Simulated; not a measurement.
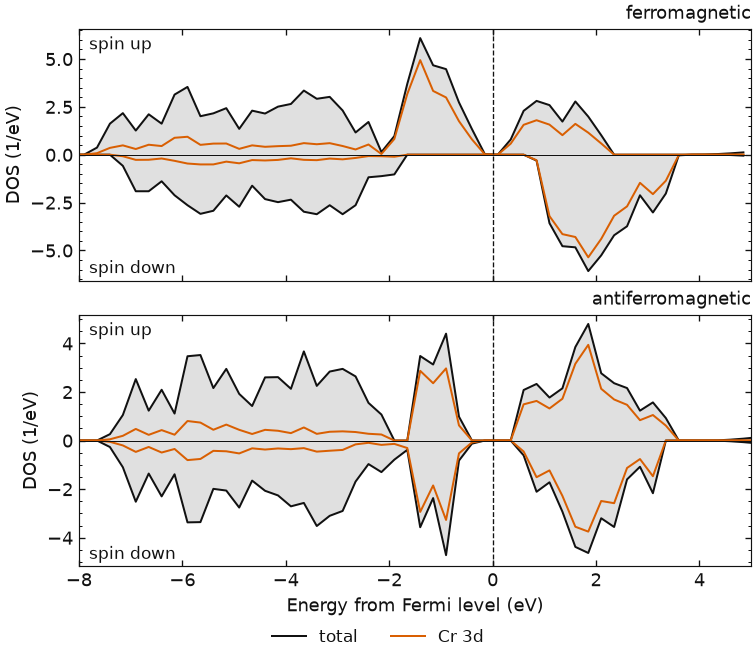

Spin-resolved densities of states of CrBrO, space group P1, 6 atoms in the cell, in two magnetic states on the same cell (spin down negative; each from its own Fermi level). Method: DFT with PBE, PAW plane waves, spin-polarised, 5×6×2 k mesh, 420 eV cutoff, Fermi-Dirac smearing of 0.1 eV.

> How does the magnetic order change the electronic structure?

Ferromagnetic: net moment 6.0 μB, local moments 6.2 μB in all, gap 0.48 eV; antiferromagnetic: net moment 0.0 μB, local moments 6.0 μB in all, gap 0.91 eV.

> Which of these states is lowest in energy?

The two lowest lie within 8 meV an atom, the antiferromagnetic one lower, which is too close to call at this level.

The atoms aren't at rest in this cell (largest force 2.0 eV/Å), so the relaxed material can differ.

Time and hardware: two timed runs behind this (inputs of 6 atoms) took 38 s of wall time each, on one thread (processor not recorded). The program was a development build.
